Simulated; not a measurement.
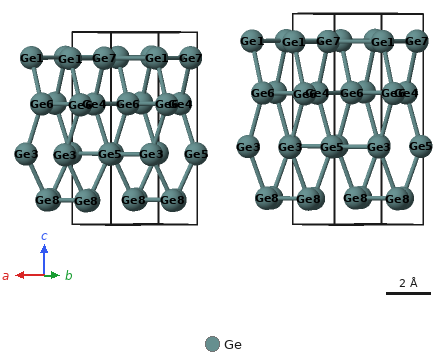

Two geometries of a crystal of Ge (a generated structure, set up in Ccce) (coarse preliminary run), drawn at one scale. One is the start of a relaxation, the other its converged end. A ball-and-stick model of the cell of the calculation, repeated 2 × 2 × 1 with one cell outlined, seen from a free direction.

Theory: DFT PBE, scalar-relativistic, plane waves, PAW. (plane-wave cutoff 420 eV; k-point mesh 4 × 4 × 2; occupations gaussian; smearing width 0.1 eV; no spin polarisation; cell and atoms relaxed; force threshold 0.04 eV/Å; at most 70 steps)

Which one is relaxed?

The right one is the relaxed one. The largest moves relative to the cell, 0.11 Å, are those of Ge atoms. The drawn cell changes as follows: a = b 4.301 → 4.376 Å (+1.8 %), c 8.774 → 9.612 Å (+9.5 %), γ 90.7° → 93.7°; the volume changes by +13.2 %. Among the contacts that change: Ge–Ge 2.340 → 2.515 Å, Ge–Ge 2.450 → 2.605 Å, Ge–Ge 2.409 → 2.545 Å, Ge–Ge 2.401 → 2.528 Å. Among the angles between lasting bonds that change: Ge–Ge–Ge 124.9° → 117.0°, Ge–Ge–Ge 138.6° → 145.3°, Ge–Ge–Ge 100.4° → 96.3°. The space group stays Ccce (No. 68). The energy falls by 142 meV per atom in 4 accepted moves (5 points after the start). Largest force component: 0.29 eV/Å at the start, 0.036 eV/Å at the end. The pressure goes from 12.82 to −0.04 GPa. At 1 point the geometry stayed and the basis and grid were re-selected for the new cell (energy shift of 1.6 meV per atom at most each time). Cost: 57 s on 1 thread of Arm Neoverse V1, with other jobs on the host, peak memory 0.46 GiB.
